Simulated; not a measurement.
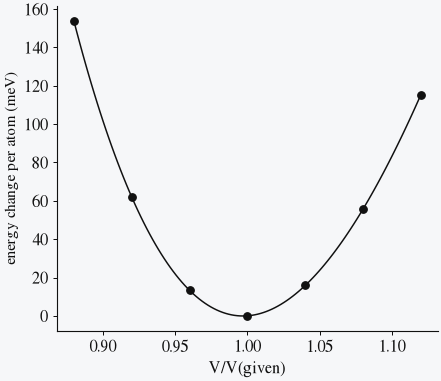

The picture above shows the energy change per atom against V/V(given) for Nb, space group Fm-3m (No. 225).

Structure:
```
Nb
1.0
     0.00000    2.13641    2.13641
     2.13641    0.00000    2.13641
     2.13641    2.13641    0.00000
Nb
1
Direct
  0.00000 0.00000 0.00000
```

Computed with an electronic-structure code: plane-wave DFT, scalar-relativistic PAW made under PBE with cores redone for the functional, no dispersion; the given relaxed cell is scaled uniformly, energy at zero smearing counts from the unscaled cell, pressure at the given Fermi-Dirac smearing is positive in compression. Level: BLYP, no spin polarisation.

- wave cutoff: 420 eV
- smearing width: 0.1 eV
- k mesh: 14×14×14

V(given) is 19.50 Å³/atom.

From this curve and the settings, what does the calculation give for the pressure at the same points?

The pressure falls from 24.09 GPa at V/V(given) 0.88 to −13.79 GPa at 1.12, and changes sign near 1.00.

```tsv
V/V(given)	pressure (GPa)
0.88	24.09
0.92	14.35
0.96	6.34
1.00	-0.25
1.04	-5.68
1.08	-10.14
1.12	-13.79
```

Run times: 7 timed runs behind this (BLYP equation of state) took 0.88 to 1.4 s of wall time each (median 1 s), on 2 threads (processor not recorded). The program was a development build.
